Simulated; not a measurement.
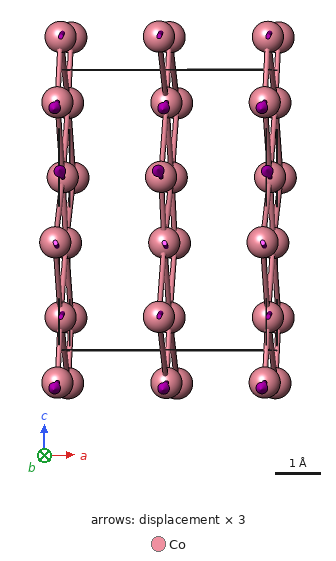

This is a relaxation of solid Co (built on the iodine_64 type) (coarse preliminary run). The starting structure is drawn; purple arrows show the displacements (the part carried along by the change of the cell is left out), 3 times their true length.

A ball-and-stick model of the conventional cell (2 times the calculation's cell), seen from a free direction. Lengths and directions refer to the drawn axes.

Case: iodine type (Cmce, No. 64).

Theory: DFT r2SCAN, scalar-relativistic, plane waves, PAW.

The input:
```yaml
crystal:
  lattice:
    - [2.3371579601, -1.5446826214, 0.0]
    - [2.3371579601, 1.5446826214, 0.0]
    - [0.0, 0.0, 6.3011453754]
  atoms:
    - { symbol: Co, position: [0.85, 0.15, 0.117], spin: 1.88 }
    - { symbol: Co, position: [0.65, 0.35, 0.617], spin: 1.88 }
    - { symbol: Co, position: [0.15, 0.85, 0.883], spin: 1.88 }
    - { symbol: Co, position: [0.35, 0.65, 0.383], spin: 1.88 }
basis:
  ecutwfc: 500
kpoints:
  mp_grid: { grid: [6, 6, 4] }
hamiltonian:
  xc: r2scan
scf:
  occupations: { method: gaussian, width: 0.1 }
  lower_state_search: "off"
output:
  forces: true
  stress: true
  eigenvalues: true
  populations: true
magnetization:
  spin_polarized: true
relax:
  adjacent_minimum: "off"
  f_tol: 0.04
  max_steps: 70
  cell: { stress_tol: 0.4 }
```

> What happened in the run?

The largest moves relative to the cell, 0.36 Å, are those of Co1, Co2, Co3 and Co4. Co3 goes roughly along −b. Cell: a 4.674 → 3.512 Å (−24.9 %), b 3.089 → 3.511 Å (+13.7 %), c 6.301 → 6.972 Å (+10.6 %). Volume −5.5 %. Some distances before and after: Co1–Co3 1.742 → 2.474 Å, Co1–Co4 2.876 → 2.474 Å, Co1–Co3 (another image) 2.832 → 2.474 Å, Co1–Co1 2.801 → 2.483 Å. Among the angles between lasting bonds that change: Co3–Co1–Co4 105.2° → 89.6°, Co3–Co1–Co4 167.0° → 180.0°, Co3–Co1–Co4 169.5° → 180.0°. The space group (tolerance 0.01 Å) goes from Cmce (No. 64) to I4/mmm (No. 139). The energy falls by 1514 meV per atom in 8 accepted moves (10 points after the start). The largest force component goes from 7.7 to 0.00018 eV/Å. The pressure goes from 38.78 to 0.00 GPa. At 2 points the geometry stayed and the basis and grid were re-selected for the new cell (energy shift of 1.7 meV per atom at most each time).

Limits of the set-up: the k-point mesh may be coarse for a cell with partly filled bands.

Cost: the r2SCAN cell relaxation behind this (4 atoms in its input) took 57 s (wall time) on 4 threads (processor not recorded). The program was a development build.
